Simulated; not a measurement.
**Local modes: C on the Hf site in HfO2**

Aim: the local vibrational modes of C on the Hf site in HfO2, and how they hang on mass.

Calculated with an electronic-structure code; DFT PBEsol, scalar-relativistic, plane waves, PAW; PAW set soft_1.

## (1) The host crystal

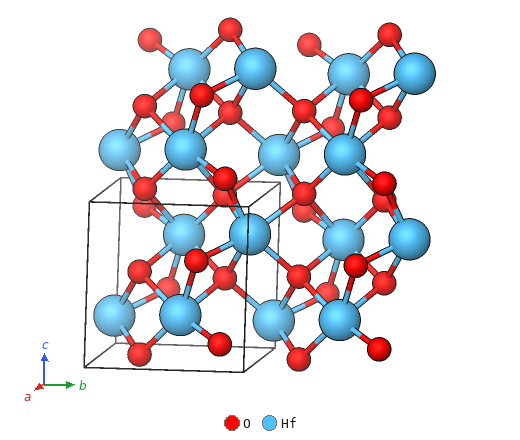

The starting structure, seen slightly off an axis (oxygen red, hafnium blue). 1×2×2 cells are drawn.

## (2) Relaxation of the host

The host crystal is relaxed at the same level, and its lengths set those of the cells that follow.

input.yaml reads:

```yaml
crystal:
  lattice:
    - [5.118, 0.0, 0.0]
    - [0.0, 5.1857, 0.0]
    - [-0.8586630598, 0.0, 5.2138671406]
  atoms:
    - { symbol: O, position: [0.4487, 0.7581, 0.4801] }
    - { symbol: O, position: [0.5513, 0.2581, 0.0199] }
    - { symbol: O, position: [0.5513, 0.2419, 0.5199] }
    - { symbol: O, position: [0.4487, 0.7419, 0.9801] }
    - { symbol: O, position: [0.0742, 0.3316, 0.3467] }
    - { symbol: O, position: [0.9258, 0.8316, 0.1533] }
    - { symbol: O, position: [0.9258, 0.6684, 0.6533] }
    - { symbol: O, position: [0.0742, 0.1684, 0.8467] }
    - { symbol: Hf, position: [0.2755, 0.0397, 0.208] }
    - { symbol: Hf, position: [0.7245, 0.5397, 0.292] }
    - { symbol: Hf, position: [0.7245, 0.9603, 0.792] }
    - { symbol: Hf, position: [0.2755, 0.4603, 0.708] }
kpoints:
  mp_grid: { grid: [6, 6, 6] }
hamiltonian:
  xc: pbesol
  pseudopotentials: { kind: paw, paw: { folder: soft_1 }, xc_functional: pbe }
scf:
  occupations: { method: gaussian, width: 0.02 }
output:
  forces: true
  stress: true
  eigenvalues: true
relax:
  adjacent_minimum: "off"
  f_tol: 0.002
  max_steps: 60
  cell: { stress_tol: 0.02 }
```

On the command line:

```bash
$ dft run input.yaml --threads 16 --pin off --max-ram 40960MiB --backend cpu --events-out ev --progress --plain --runs-dir out
```

Numbers of over 12 decimals in the logs are rounded to 6 here.

The program printed:

```text
The last accepted step is kept in <dir> (removed where the run ends without a failure and the disk answers)
Engine: dft, aarch64-unknown-linux-gnu
Pseudopotentials: kind: paw
Pseudopotential: O, paw, valence charge 6, recommended cutoff 420 eV (normal), soft_1/O.paw
Pseudopotential: Hf, paw, valence charge 26, recommended cutoff 420 eV (normal), soft_1/Hf.paw
Functional definition: PBEsol
[...]
- { symbol: O, position: [0.071178, 0.337254, 0.340942] }
    - { symbol: O, position: [0.928822, 0.837254, 0.159058] }
    - { symbol: O, position: [0.928822, 0.662746, 0.659058] }
    - { symbol: O, position: [0.071178, 0.162746, 0.840942] }
    - { symbol: Hf, position: [0.277150, 0.042971, 0.208172] }
    - { symbol: Hf, position: [0.722850, 0.542971, 0.291828] }
    - { symbol: Hf, position: [0.722850, 0.957029, 0.791828] }
    - { symbol: Hf, position: [0.277150, 0.457029, 0.708172] }
[key lines of the parts left out:]
SCF converged after 6 iterations
Free energy (F): -66904.260435 eV
Fermi energy:    14.976861 eV
P = ⅓ Tr σ = 0.0003 GPa (0.003 kbar)
```

Elapsed: 94 s, on 16 threads of Arm Neoverse N1, shared host; peak memory 1.7 GiB; 24 min of CPU time.

Step by step:

```
step  energy less that of the first step (eV)  largest force component (eV/Å)  pressure (GPa)  volume (Å³)
   1                                   0.0000                          0.3925           -1.51       138.38
   2                                  -0.0197                          0.2130            0.23       137.00
   3                                  -0.0384                          0.0554            0.05       137.27
   4                                  -0.0394                          0.0329            0.00       137.32
   5                                  -0.0402                          0.0361           -0.17       137.32
   6                                  -0.0412                          0.0198            0.08       137.16
   7                                  -0.0412                          0.0019            0.00       137.19
  8*                                  -0.0374                          0.0019           -0.05       137.19
   9                                  -0.0376                          0.0009            0.00       137.15
 10*                                  -0.0374                          0.0010            0.00       137.15
```

Relaxation steps marked * repeat the geometry before them on a plane-wave basis chosen anew for their cell, so energy and pressure can jump there.

The run keeps the 4 symmetry operations that it works with, so distortions that break them were not tested.

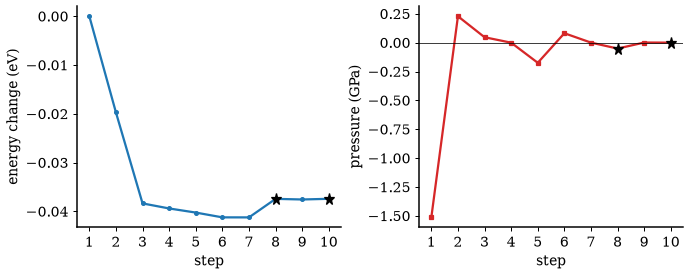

Energy and pressure along the relaxation. Stars mark steps on a basis chosen anew.

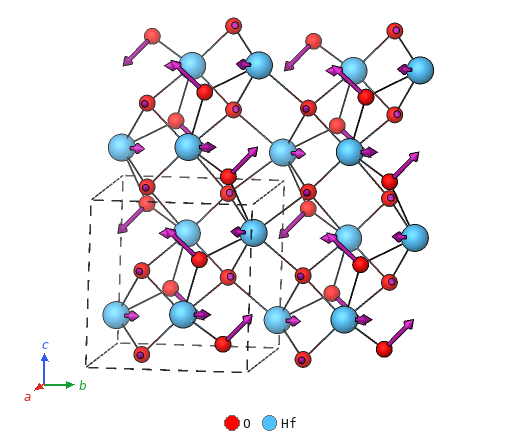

Displacements in the relaxation, exaggerated, measured against the changing cell; the longest in the cell stands for 0.04 Å. 1×2×2 cells are drawn.

```
     cell as run  before  after  change
           a (Å)   5.118  5.097  -0.4 %
           b (Å)   5.186  5.178  -0.2 %
           c (Å)   5.284  5.272  -0.2 %
           β (°)   99.35  99.62  +0.3 %
volume (Å³/atom)   11.53  11.43  -0.9 %
```

The atoms that moved most (Å, as changes of fractional coordinates times the final cell):

```
atom      dx      dy      dz  length
  O8  -0.010  -0.029  -0.030   0.043
  O6   0.010   0.029   0.030   0.043
  O7   0.010  -0.029   0.030   0.043
  O5  -0.010   0.029  -0.030   0.043
 Hf9   0.008   0.017   0.001   0.019
Hf11  -0.008  -0.017  -0.001   0.019
Hf12   0.008  -0.017   0.001   0.019
Hf10  -0.008   0.017  -0.001   0.019
```

The relaxed structure:

```cif
data_structure
_symmetry_space_group_name_H-M 'P 1'
_symmetry_Int_Tables_number 1
_cell_length_a 5.0965
_cell_length_b 5.1776
_cell_length_c 5.2717
_cell_angle_alpha 90.000
_cell_angle_beta 99.618
_cell_angle_gamma 90.000
_cell_volume 137.15
loop_
_atom_site_label
_atom_site_type_symbol
_atom_site_fract_x
_atom_site_fract_y
_atom_site_fract_z
_atom_site_occupancy
O1 O 0.44716 0.75818 0.47999 1
O2 O 0.55284 0.25818 0.02001 1
O3 O 0.55284 0.24182 0.52001 1
O4 O 0.44716 0.74182 0.97999 1
O5 O 0.07118 0.33725 0.34094 1
O6 O 0.92882 0.83725 0.15906 1
O7 O 0.92882 0.66275 0.65906 1
O8 O 0.07118 0.16275 0.84094 1
Hf9 Hf 0.27715 0.04297 0.20817 1
Hf10 Hf 0.72285 0.54297 0.29183 1
Hf11 Hf 0.72285 0.95703 0.79183 1
Hf12 Hf 0.27715 0.45703 0.70817 1
```

This step gave:

```yaml
pressure: 2.60e-4 GPa
gap_on_the_k_mesh: 3.967 eV
volume_per_atom: 11.43 Å³
```

The largest force component left is 0.96 meV/Å.

(Continued in part 2 of 3.)

[Logs are printed without paths, hosts, clocks, repeated set-up lines and the standing remarks that a program may print on its own settings, such as how far it seeks lower states.]

[Hosts, paths, dates, database ids (printed as entryN), source tags and the programs' standing remarks are cut or masked in the printed files.]
